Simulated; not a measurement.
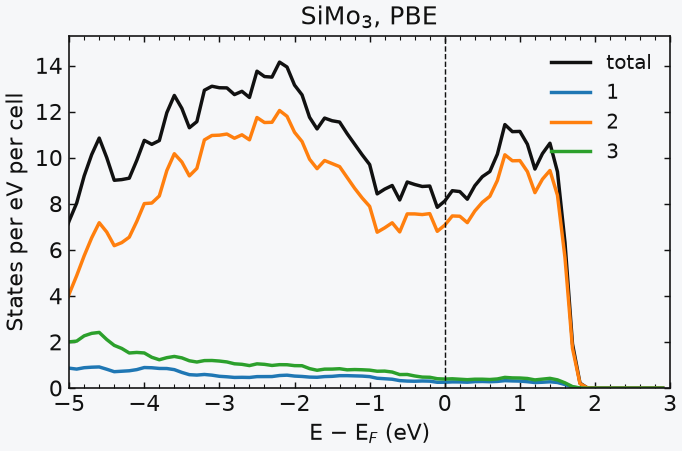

Density of states. Energies are counted from the Fermi level. The partial curves are projected on Löwdin-orthogonalised atomic shells.

The material is SiMo$_{3}$ (amorphous cell), 12 atoms in the cell.

Method: DFT PBE, scalar-relativistic, plane waves, PAW, no spin polarisation, 7×5×6 k mesh, 420 eV cutoff, Gaussian smearing of 0.1 eV.

The numbered curves are projections. Which is which? The candidates: Mo 4d, Mo 5s, Si 3p.

1 is Mo 5s; 2 is Mo 4d; 3 is Si 3p.

Metal or insulator, and how many states lie at the Fermi level?

It is a metal. The density of states at the Fermi level is about 8.4 per eV and cell (mean within 0.25 eV), or 0.7 per atom.

The atoms aren't at rest in this cell (largest force 0.6 eV/Å), so the relaxed material can differ.

Run time: the PBE single point behind this (12 atoms in its input) took 2.4 min on 2 threads of Intel Xeon at 2.5 GHz (Skylake/Cascade Lake), with a peak memory of 1.2 GiB. The host was shared with other jobs. The program was a development build.
